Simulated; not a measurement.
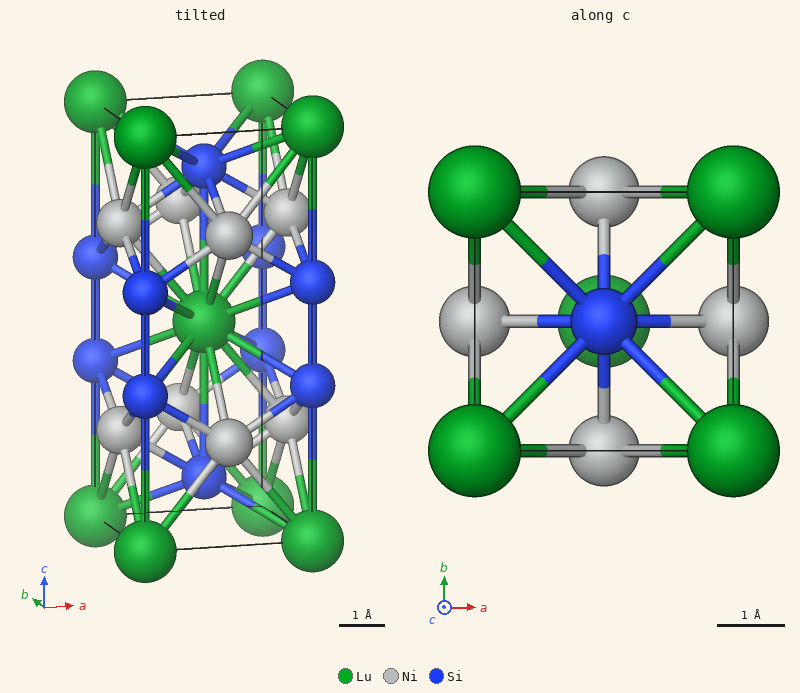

An orthographic ball-and-stick view of the structure, slightly off an axis and along the c axis. One conventional unit cell is outlined, and atoms on its boundary appear in each equivalent place.

LuSi$_{2}$Ni$_{2}$, ThCr₂Si₂ type, space group I4/mmm (No. 139), a = 3.917 Å, b = 3.917 Å, c = 9.508 Å, α = 90.00°, β = 90.00°, γ = 90.00°. It derives from a structure type known for this compound. Earlier steps of the study may have refined or changed the cell and positions. It was run through an electronic-structure code as a DFT input.

This one geometry was computed with an electronic-structure code (DFT, plane waves, PAW) at four levels of theory: LDA, r2SCAN, PBE with spin-orbit coupling and PBEsol.

### Which level gives the highest pressure at this volume, and what does that say about its equilibrium volume?

Highest: PBE with spin-orbit coupling (-0.1 GPa), which points to the largest equilibrium volume. Lowest, with the smallest volume: LDA (-9.5 GPa). Levels within 0.5 GPa of each other can't be told apart.

### How does the band gap change with the level of theory?

All levels give a metal.

### Collect the results in a table.

| level | cutoff (eV) | k-mesh of the run's cell | gap (eV) | pressure (GPa) | absolute moment (μB/atom) |
| --- | --- | --- | --- | --- | --- |
| LDA | 420 | 10×10×10 | metal | -9.5 | 0.00 |
| r2SCAN | 500 | 10×10×10 | metal | -3.5 | 0.04 |
| PBE with spin-orbit coupling | 420 | 10×10×10 | metal | -0.1 | 0.00 |
| PBEsol | 420 | 10×10×10 | metal | -5.2 | 0.00 |

Gaps are taken on the k-mesh, the band path or extra points of each run.

Wall time of the runs with 5 atoms in the input: LDA single point, 19 s; PBEsol single point, 21 s; r2SCAN single point, 88 s; PBE single point with spin-orbit coupling, 3.8 min. They ran on 4 threads of Arm Neoverse V1. Launch command: `dft run input.yaml --threads 4 --pin off --max-ram 8192MiB --backend cpu --events-out ev --progress --plain --runs-dir out`. This isn't a like-for-like benchmark. The hosts were shared, and the program was a development build.
